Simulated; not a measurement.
**Mending a geometry relaxation on CrN**

System: CrN (2 atoms in the cell).
Method of the first run: DFT, LDA, plane waves, PAW, spin-polarised.

The structure was built on a prototype by a generator; it need not be a known phase. The run did not end well. Text and figures count atoms from 1; the logs count them from 0 in places.

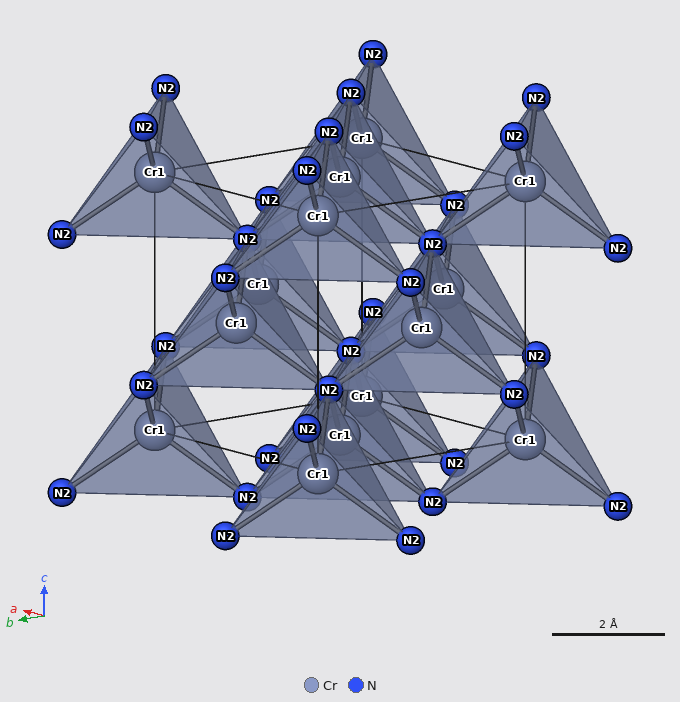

Fig. 1: The starting structure (polyhedral view of the cell 4 times as large as that of the calculation, set on its symmetry axes, seen at an oblique angle; polyhedra are completed across the faces of the cell; atoms are numbered from 1 in the order of the input). An atom can appear more than once, as a periodic image.

### The input, the first run
```yaml
crystal:
  lattice:
    - [0.0, 2.37642005, 2.37642005]
    - [2.37642005, 0.0, 2.37642005]
    - [2.37642005, 2.37642005, 0.0]
  atoms:
    - { symbol: Cr, position: [0.0, 0.0, 0.0], spin: 3.0 }
    - { symbol: "N", position: [0.25, 0.25, 0.25] }
hamiltonian:
  xc: lda
  pseudopotentials: { kind: paw }
magnetization:
  spin_polarized: true
kpoints:
  mp_grid: { grid: [10, 10, 10] }
scf:
  occupations: { method: fermi_dirac, width: 0.05 }
  mixing: { algorithm: anderson, beta: 0.005, ndim: 1 }
  max_iter: 60
output:
  forces: true
  stress: true
  eigenvalues: true
relax:
  f_tol: 0.01
  max_steps: 40
  cell: { stress_tol: 0.05 }
```

Launched with:
```bash
dft run input.yaml --threads 2 --pin off --max-ram 5632MiB --backend cpu --events-out ev --progress --plain --runs-dir out
```

Hardware: 2 threads of Intel Xeon (Sapphire Rapids), 16 GiB of memory available, shared host.

### Output, shortened to warnings, some set-up lines, iterations and results (the first run)
```
Error: did not converge after 60 iterations: onsite_residual = 1.19e-1 (threshold 1.00e-7), under the density mixer `anderson`; raise `scf.max_iter`, which need not help a stalled SCF, or adjust the mixing (`scf.mixing`) or, under a smearing, its width (`scf.occupations.width`, in either direction: another width is another result); this SCF holds its density and magnetisation to the symmetry …
Basis set: ecut = 420 eV, 531 PW (Γ)
Symmetry: 24 space group operations
k-points: 47 of 1000 (time reversal used)
Initial density: superposition of atomic densities (chi_scale 0.1, normalization cell, long waves kept (reshape's long-wave potential 0.00 eV rms))
[...]
SCF iter   1: F=—  HF=-3697.290486 eV  |F-HF|=—  |Δ(HF+E_count)|=         —  Δρ=5.57e-2 (↑5.57e-2 ↓5.21e-2)  dr2=3.02e0  dr2_m=1.11e-1  M=2.473 μB ∫|m|=2.683 μB  β_m=0.02  …
SCF iter   2: F=—  HF=-3697.285442 eV  |F-HF|=—  |Δ(HF+E_count)|=   5.04e-3  Δρ=5.51e-2 (↑5.51e-2 ↓5.16e-2)  dr2=2.96e0  dr2_m=1.07e-1  M=2.471 μB ∫|m|=2.683 μB  β_m=0.02  …
SCF iter   3: F=—  HF=-3697.280379 eV  |F-HF|=—  |Δ(HF+E_count)|=   5.06e-3  Δρ=5.45e-2 (↑5.45e-2 ↓5.11e-2)  dr2=2.91e0  dr2_m=1.03e-1  M=2.469 μB ∫|m|=2.682 μB  β_m=0.02  …
SCF iter   4: F=—  HF=-3697.275363 eV  |F-HF|=—  |Δ(HF+E_count)|=   5.02e-3  Δρ=5.38e-2 (↑5.38e-2 ↓5.07e-2)  dr2=2.86e0  dr2_m=9.90e-2  M=2.468 μB ∫|m|=2.682 μB  β_m=0.02  …
SCF iter   5: F=—  HF=-3697.270403 eV  |F-HF|=—  |Δ(HF+E_count)|=   4.96e-3  Δρ=5.32e-2 (↑5.32e-2 ↓5.02e-2)  dr2=2.81e0  dr2_m=9.54e-2  M=2.466 μB ∫|m|=2.682 μB  β_m=0.02  …
[... 50 lines ...]
SCF iter  56: F=—  HF=-3696.861628 eV  |F-HF|=—  |Δ(HF+E_count)|=   6.94e-4  Δρ=1.81e-2 (↑1.81e-2 ↓1.04e-2)  dr2=5.42e-2  dr2_m=2.23e-2  M=2.382 μB ∫|m|=2.749 μB  β_m=0.02  …
SCF iter  57: F=—  HF=-3696.860944 eV  |F-HF|=—  |Δ(HF+E_count)|=   6.84e-4  Δρ=1.78e-2 (↑1.78e-2 ↓1.03e-2)  dr2=5.36e-2  dr2_m=2.14e-2  M=2.382 μB ∫|m|=2.750 μB  β_m=0.02  …
SCF iter  58: F=—  HF=-3696.860171 eV  |F-HF|=—  |Δ(HF+E_count)|=   7.73e-4  Δρ=1.76e-2 (↑1.76e-2 ↓1.02e-2)  dr2=5.29e-2  dr2_m=2.05e-2  M=2.382 μB ∫|m|=2.749 μB  β_m=0.02  …
SCF iter  59: F=—  HF=-3696.859507 eV  |F-HF|=—  |Δ(HF+E_count)|=   6.64e-4  Δρ=1.73e-2 (↑1.73e-2 ↓1.01e-2)  dr2=5.23e-2  dr2_m=1.97e-2  M=2.381 μB ∫|m|=2.749 μB  β_m=0.02  …
SCF iter  60: F=—  HF=-3696.858853 eV  |F-HF|=—  |Δ(HF+E_count)|=   6.54e-4  Δρ=1.71e-2 (↑1.71e-2 ↓1.00e-2)  dr2=5.17e-2  dr2_m=1.89e-2  M=2.381 μB ∫|m|=2.750 μB  β_m=0.02  …
Error: did not converge after 60 iterations: onsite_residual = 1.19e-1 (threshold 1.00e-7), under the density mixer `anderson`; raise `scf.max_iter`, which need not help a stalled SCF, or adjust the mixing (`scf.mixing`) or, under a smearing, its width (`scf.occupations.width`, in either direction: …
```

Q: What went wrong, and how is the input to be mended?

A: This input holds a deliberate fault: mixing far too weak (`scf.mixing`). So small a step barely moves the density in each iteration. The run did not converge: “did not converge after 60 iterations: onsite_residual = 1.19e-1 (threshold 1.00e-7), under the density mixer `anderson`; raise `scf.max_iter`, which need not help a stalled SCF, or adjust the mixing (`scf.mixing`) or, under a smearing, its width (`scf.occupations.width`, in either direction: another width is another result) …” Its last values aren't those of a finished run.

A run of the same system that converges differs from this input as follows (lines with − go, lines with + come):
```diff
-  mixing: { algorithm: anderson, beta: 0.005, ndim: 1 }
-  max_iter: 60
```

### Output, shortened to warnings, some set-up lines, iterations and results (the second run)
```
Basis set: ecut = 420 eV, 531 PW (Γ)
Symmetry: 24 space group operations
k-points: 47 of 1000 (time reversal used)
Initial density: superposition of atomic densities (chi_scale 0.1, normalization cell, long waves kept (reshape's long-wave potential 0.00 eV rms))
[...]
SCF iter   1: F=—  HF=-3697.290486 eV  |F-HF|=—  |Δ(HF+E_count)|=         —  Δρ=5.57e-2 (↑5.57e-2 ↓5.21e-2)  dr2=3.02e0  dr2_m=1.11e-1  M=2.473 μB ∫|m|=2.683 μB  β_m=0.30  …
SCF iter   2: F=—  HF=-3696.991286 eV  |F-HF|=—  |Δ(HF+E_count)|=   2.99e-1  Δρ=2.98e-2 (↑2.71e-2 ↓2.98e-2)  dr2=6.97e-1  dr2_m=5.63e-2  M=2.450 μB ∫|m|=2.708 μB  β_m=0.43  …
SCF iter   3: F=—  HF=-3696.848393 eV  |F-HF|=—  |Δ(HF+E_count)|=   1.43e-1  Δρ=1.23e-2 (↑1.23e-2 ↓1.01e-2)  dr2=3.86e-2  dr2_m=1.39e-2  M=2.398 μB ∫|m|=2.716 μB  β_m=0.63  …
SCF iter   4: F=—  HF=-3696.833934 eV  |F-HF|=—  |Δ(HF+E_count)|=         —  Δρ=2.84e-3 (↑2.52e-3 ↓2.84e-3)  dr2=1.46e-4  dr2_m=1.72e-3  M=2.325 μB ∫|m|=2.673 μB  β_m=0.63  …
SCF iter   5: F=—  HF=-3696.834465 eV  |F-HF|=—  |Δ(HF+E_count)|=   5.30e-4  Δρ=1.37e-3 (↑1.02e-3 ↓1.37e-3)  dr2=3.33e-4  dr2_m=2.88e-4  M=2.321 μB ∫|m|=2.672 μB  β_m=0.81  …
[... 74 lines ...]
SCF iter   4: F=—  HF=-3698.048087 eV  |F-HF|=—  |Δ(HF+E_count)|=  3.97e-10  Δρ=1.05e-6 (↑1.05e-6 ↓9.76e-7)  dr2=1.03e-10  dr2_m=2.17e-11  M=1.093 μB ∫|m|=1.231 μB  β_m=0.46  …
SCF iter   5: F=—  HF=-3698.048087 eV  |F-HF|=—  |Δ(HF+E_count)|=  4.09e-11  Δρ=2.62e-7 (↑2.62e-7 ↓2.49e-7)  dr2=4.29e-12  dr2_m=5.94e-12  M=1.093 μB ∫|m|=1.231 μB  β_m=0.73  …
SCF iter   6: F=-3698.048087 eV  HF=-3698.048087 eV  |F-HF|=7.28e-12  |Δ(HF+E_count)|=  1.18e-11  Δρ=1.28e-7 (↑9.24e-8 ↓1.28e-7)  dr2=8.66e-12  dr2_m=3.07e-13  M=1.093 μB …
SCF 8 converged in 6 iterations: F = -3698.048087 eV  dr2 = 8.66e-12
relax step   8: F+E_penalty+E_count = -3698.04808749 eV  Δ(F+E_penalty+E_count) = +2.509e-4 eV  max|allowed force component| = 2.868e-16 eV/Å  Δτ_max = 0.0000 Å  P = -0.011 …
basis re-selected at this cell: Δ(F+E_penalty+E_count) = +2.509e-4 eV, ΔP = -0.014 GPa vs the last step (what re-selecting the basis moved, of the pressure what is left beyond the Pulay correction that the steps carried, after the strain that the cell walked since its last selection, with what the …
SCF converged after 6 iterations
Magnetization: 1.0927 μB (10.0463 up, 8.9537 down)
Absolute magnetization: 1.2307 μB (∫|ρ↑−ρ↓|, with the PAW one-centre terms)
Spin contamination: 0.0141 ħ² per cell (⟨S²⟩ above its minimum at these occupations)
Per-site moments (μB) at R_I (Å): [(0.9253722813294766, 0.7609919456503279), (-0.05867613492186489, 0.7609919456503279)]
Free energy (F): -3698.048087 eV
Harris-Foulkes:  -3698.048087 eV  (|F-HF|=7.28e-12)
Internal energy: -3698.036149 eV  (E = F + TS)
E sigma→0 (E₀):  -3698.042118 eV
Entropy (-TS):   -0.011938 eV (-5.969 meV/atom)
Fermi energy:    15.168836 eV
--- Per-component energies (eV) ---
  E_band       = -183.043516
  E_kinetic    = 475.651981
  E_local      = -1616.767512  (includes V_loc(G=0)·N_el)
  E_nonlocal   = 132.225586
  E_hartree    = 670.605773
  E_xc         = -198.180740
  E_vxc        = -253.941942  (∫ρ·V_xc dr)
  E_paw        = -1259.967925  (= ΣΔE_a)
  E_vpaw       = -261.423562  (= ΣTr[D̂ρ^β])
  E_aug_tail   = 0.000484  (compensation charges beyond the density's cutoff)
  E_ewald      = -1902.048964
  E_core_change = 0.445169  (= ΣΔE_core)
  E_smearing   = -0.011938  (= −TS)
  E_closure    = -0.000000  (closes the sum)
  Σ components = -3698.048087   (vs F -3698.048087, Δ=0.00e0)
--- Forces (eV/Å), atoms counted from 1 ---
  atom   1  Cr     0.00000000    -0.00000000    -0.00000000
  atom   2  N      0.00000000     0.00000000     0.00000000
  max |Σ_I F_I| component: 1.02e-16 eV/Å
--- Stress (GPa, compression-positive) ---
       -0.011287       0.000000      -0.000000
        0.000000      -0.011287       0.000000
       -0.000000       0.000000      -0.011287
  P = ⅓ Tr σ = -0.0113 GPa (-0.113 kbar)
--- Relaxed structure (6 steps of the walk, 6 accepted, 2 SCFs on fresh bases) ---
  F+E_penalty+E_count = -3698.04808749 eV   max|allowed force component| = 2.868e-16 eV/Å   (the final SCF, on the basis selected at the relaxed cell)
  cell:  # Å, volume = 19.3333 Å³
    - [1.424344911805887e-33, 2.130224992350807, 2.130224992350807]
[...]
```

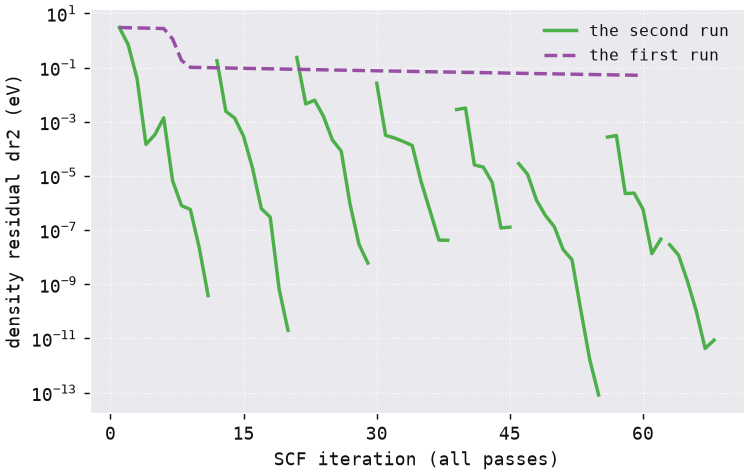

Fig. 2: Convergence of the two runs: density residual dr2 against the SCF iteration. A break in a curve parts two SCF passes. The second run takes 68 iterations in all, and the first run stops after 60.

### The two runs side by side

| quantity | the first run | the second run |
| --- | --- | --- |
| outcome | not converged | converged |
| free energy per atom (eV) | – | −1849.0240 |
| gap on the mesh (eV) | – | 0.00 |
| net moment of the cell (μB) | – | 1.09 |
| absolute moment of the cell (μB) | – | 1.23 |
| pressure (GPa) | – | −0.01 |
| volume per atom (Å³) | – | 9.67 |
| largest force (eV/Å) | – | 0.000 |
| SCF iterations | – | 68 |
| irreducible k-points | – | 47 |
| wall time (shared host) | 5.5 s | 22 s |
